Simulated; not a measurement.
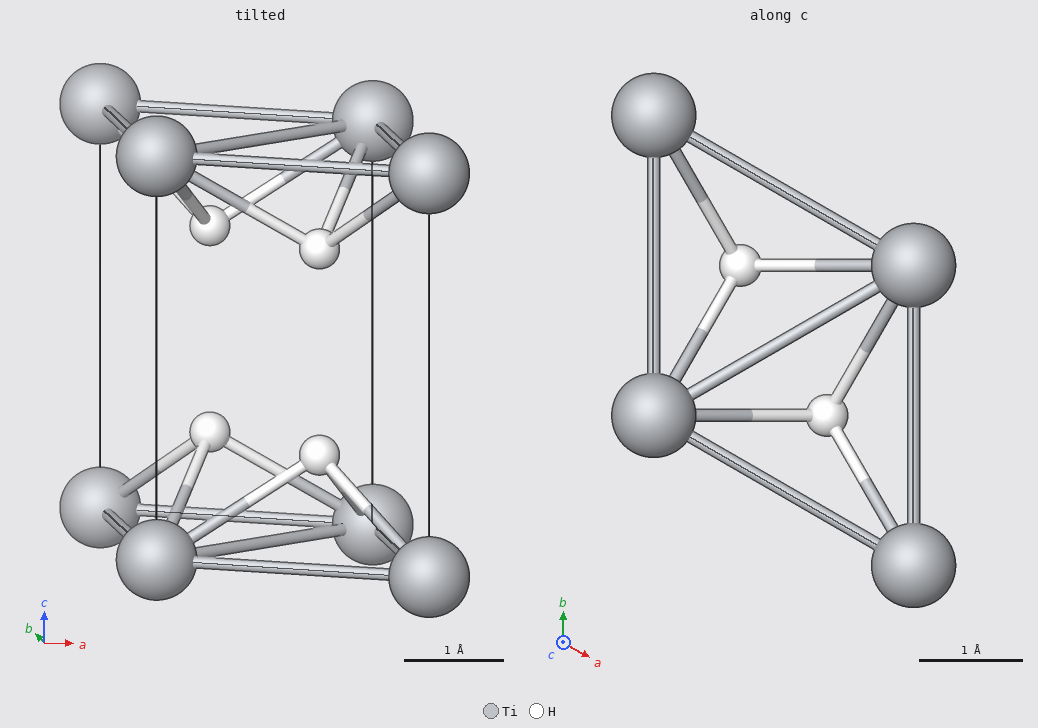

A ball-and-stick rendering, viewed slightly off an axis and along the c axis. The edges of the conventional unit cell are marked. Cell: a = 2.92 Å, b = 2.92 Å, c = 4.17 Å, α = 90.00°, β = 90.00°, γ = 120.00°.

The structure comes from a structure type filled with these elements by a generator (whether the compound takes this form wasn't checked). Earlier steps of the study may have refined or changed the cell and positions. A calculation with the program used it as input.

Question: State composition, symmetry and coordination.

Answer: The stoichiometry is TiH$_{4}$. It is primitive hexagonal, space group P6/mmm (No. 191). The cell has 5 atoms, namely 1 Ti, 4 H. Counting atoms within bonding range gives coordination numbers of Ti 18 and H 3.

The numbers come from an electronic-structure code, DFT PBE, scalar-relativistic, plane waves, PAW, using a kinetic-energy cutoff of 420 eV, k-points on a 12×12×10 grid, Gaussian smearing of 0.1 eV, no spin polarisation.

Question: Is the electronic structure metallic or gapped?

Answer: No gap: in this calculation bands cross the Fermi level.

Question: Predict the Bader charges.

Answer: Ti +1.48 e; H -0.37 e.

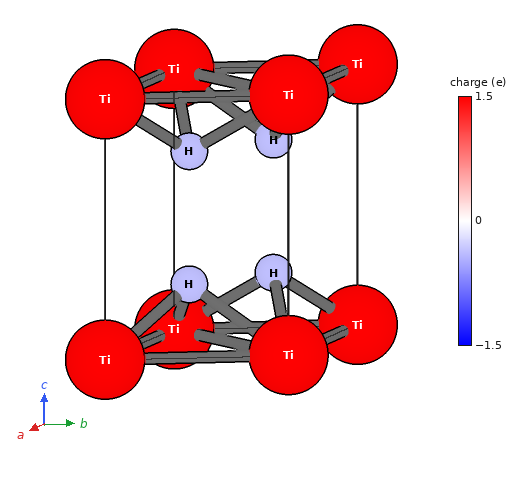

The atoms coloured by those charges. The run's cell of 5 atoms is drawn.

Question: Is this an equilibrium geometry for the method given?

Answer: Yes. All forces vanish to within 0.01 eV/Å. The pressure is 0.0 GPa, close to zero.

Time and hardware: the PBE single point behind this (5 atoms in its input) took 27 s on one thread of Arm Neoverse V1, with a peak memory of 0.35 GiB. Launch command: `dft run input.yaml --threads 1 --pin off --max-ram 2048MiB --backend cpu --events-out ev --progress --plain --runs-dir out`. The host was shared, and the program was a development build.
